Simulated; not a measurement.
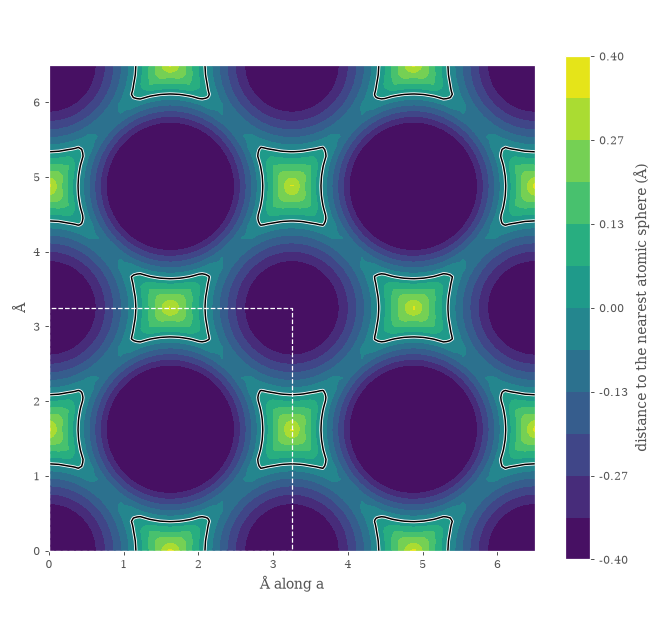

Map of the distance to the nearest atomic sphere in HfOs in space group Pm-3m, computed on the section y = 0.333 (parallel to a and c; the dashed line is one cell). The black line marks the spheres' surfaces; positive values are empty space; unlabelled circles belong to atoms above or below the section.

Atoms are hard spheres with metallic radii: Hf 1.59 Å, Os 1.35 Å.

Source of the atomic positions: the input geometry of an electronic-structure calculation (not necessarily at equilibrium).

```xyz
2
Lattice="3.2498 0.0000 0.0000 0.0000 3.2498 0.0000 0.0000 0.0000 3.2498" Properties=species:S:1:pos:R:3 pbc="T T T"
Hf    0.0000    0.0000    0.0000
Os    1.6249    1.6249    1.6249
```

**Where is the largest hole in this section, and how large is it?**

At 0.000, 0.333, 0.500 (fractional), where the distance reaches 0.36 Å; it is enclosed by 2 Os + 2 Hf in a distorted tetrahedral arrangement. It is the largest hole of the crystal.

**How much of the crystal lies outside the spheres?**

About 22 % of the cell's volume, and 16 % of this section's area.

**What can pass through?**

The largest sphere that fits anywhere has a diameter of 0.73 Å; the largest that can travel through the crystal, about 0.4 Å.

Cost: the PBE single point behind this (2 atoms in its input) took 1.8 s on 2 threads (processor not recorded). The program was a development build.
